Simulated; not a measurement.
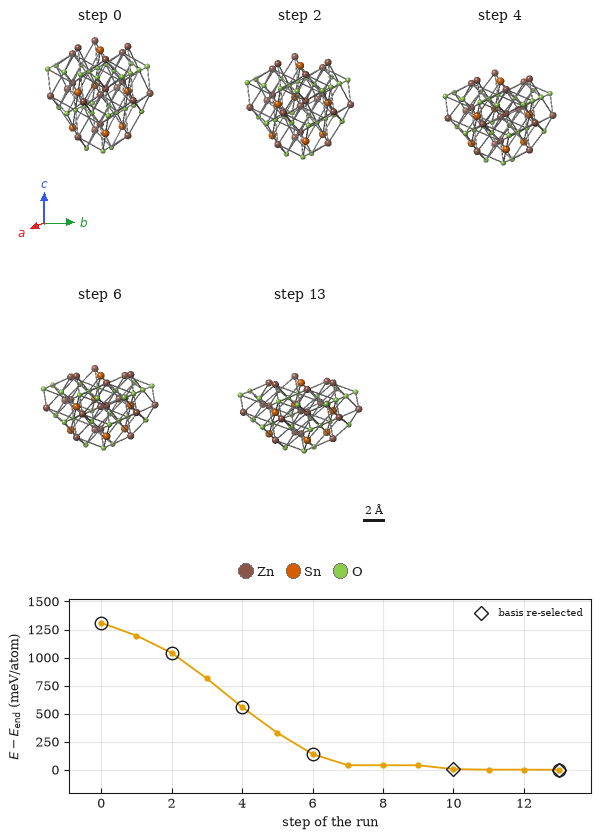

Frames of a relaxation of solid Zn₂SnO₃ (a generated structure, set up in R-3m) (coarse preliminary run), marked on the history of the run. A ball-and-stick model of the atoms within 5.8 Å of the atom that moves most (axes of the conventional cell (3 times the calculation's cell)), seen slightly off an axis. Lengths and directions refer to the drawn axes.

Level of theory: DFT PBE, scalar-relativistic, plane waves, PAW. Settings: plane-wave cutoff 420 eV; k-point mesh 6 × 6 × 6; occupations gaussian; smearing width 0.1 eV; no spin polarisation; cell and atoms relaxed; force threshold 0.04 eV/Å; at most 70 steps.

Describe the path.

Over 11 accepted moves (13 points after the start) the energy falls by 1310 meV per atom. The largest force component goes from 0.17 to 0.0022 eV/Å. The pressure goes from −7.95 to 0.12 GPa. The SCF was repeated twice at an unchanged geometry on a basis and grid sized afresh for the cell, which shifted the energy by 34.5 meV per atom at most. The largest moves relative to the cell, 0.18 Å, are those of Zn atoms. O and Sn stay in place. The drawn cell changes as follows: a = b 5.029 → 5.824 Å (+15.8 %), c 11.901 → 7.904 Å (−33.6 %); the volume changes by −10.9 %. Near-neighbour distances that change, for instance: O–Zn 2.889 → 2.241 Å, Zn–Zn 2.939 → 2.307 Å, O–Sn 2.458 → 2.136 Å, O–Zn 2.912 → 3.132 Å. Among the angles between lasting bonds that change: O–Sn–O 118.5° → 94.0°, O–Sn–O 61.5° → 86.0°. The space group stays R-3m (No. 166). The run took 2.2 min on 1 thread of Arm Neoverse V1, on a shared host, peak memory 0.4 GiB. Energy changes below include the shifts from bases selected anew. From step 0 to 2: volume −8.0 %, energy −268 meV per atom. From step 2 to 4: Zn atoms move most (0.05 Å), volume −3.5 %, energy −483 meV per atom. From step 4 to 6: Zn atoms move most (0.06 Å), volume −5.8 %, energy −419 meV per atom. From step 6 to 13: Zn atoms move most (0.09 Å), volume +6.4 %, energy −140 meV per atom.

```csv
step,"E − E(0), meV/atom","largest force component, eV/Å","pressure, GPa","volume, Å³/atom",note
0,0.00,0.1679,-7.95,14.480,
1,-113.80,0.0397,-5.72,13.816,
2,-268.03,0.2344,-4.14,13.324,
3,-496.35,0.6910,-4.47,13.106,
4,-751.24,0.9269,-3.45,12.861,
5,-980.95,1.1952,0.14,12.441,
6,-1169.95,1.1619,4.13,12.120,
7,-1269.16,0.2775,0.22,12.529,
8,-1269.42,0.2101,0.26,12.546,
9,-1269.82,0.0002,-0.01,12.563,
10,-1304.35,0.0059,2.98,12.563,"same geometry, new basis"
11,-1308.67,0.0057,0.65,12.824,
12,-1308.57,0.0031,-0.06,12.900,
13,-1310.12,0.0022,0.12,12.900,"same geometry, new basis"
```
